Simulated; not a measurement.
System: CdI2-type PbI$_{2}$, space group P-3m1, 3 atoms in the cell, relaxed with r2SCAN+rVV10; a = 4.564 Å, c = 7.048 Å (hexagonal axes). Starting point: PBE, built-in PAW set, no spin polarisation, no spin-orbit coupling, 6×6×2 k mesh, 420 eV cutoff, fixed occupations. Many-body step: G0W0 with empty bands 206, screening cutoff 80 eV and frequency treatment contour deformation.

In PBE the smallest gap over these k points is 2.23 eV, with direct gaps of 2.23 eV at A, 3.23 eV at M and 3.24 eV at Γ.

> What does G0W0 give?

Over the k points that were corrected, the smallest gap goes from 2.23 eV in PBE (direct at A) to 3.08 eV in G0W0 (direct at A), a change of +0.85 eV (+38 %). Counted from the valence top, the lowest empty level moves by +0.85 eV at A, +0.89 eV at M and +0.86 eV at Γ; over the 11 points that were corrected the shifts run from +0.85 to +0.94 eV: a spread of 0.09 eV on a mean of 0.90 eV, so one scissor shift describes this level well. The top filled level also moves against the valence top, by −0.12 eV at L. The quasiparticle weight (renormalisation factor) lies between 0.75 and 0.80 for the top filled and first empty levels.

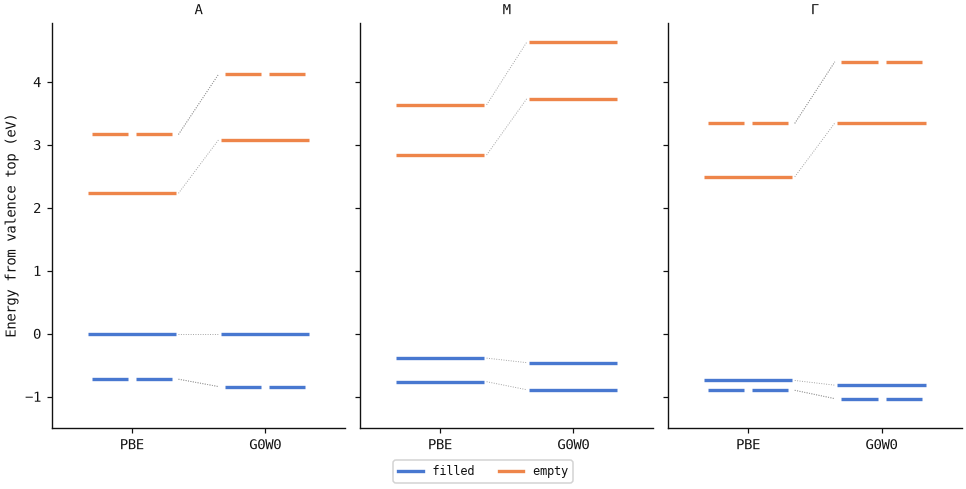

Levels at A, M and Γ in PBE and in G0W0, each set counted from its own valence top. Degenerate partners of corrected states are drawn at the same energy.

| k point | PBE direct gap (eV) | G0W0 direct gap (eV) |
| --- | --- | --- |
| A | 2.23 | 3.08 |
| M | 3.23 | 4.19 |
| Γ | 3.24 | 4.17 |

The k mesh is coarse (spacing up to 0.45 Å⁻¹), so the values aren't converged. Spin-orbit coupling is left out, which matters for Pb and I. The cell was built by a generator and needn't be a form met in nature. Bands, cutoffs and mesh are finite, so these values aren't at the basis limit.

The run behind this (3 atoms in its input) took 61 s (wall time) on 2 threads of Intel Xeon 6975P-C (Granite Rapids), with a peak memory of 0.69 GiB. Launch command: `dft run input.yaml --threads 2 --pin off --max-ram 3686MiB --backend cpu --events-out ev --progress --plain --runs-dir out`. The host was shared with other jobs. The program was a development build.
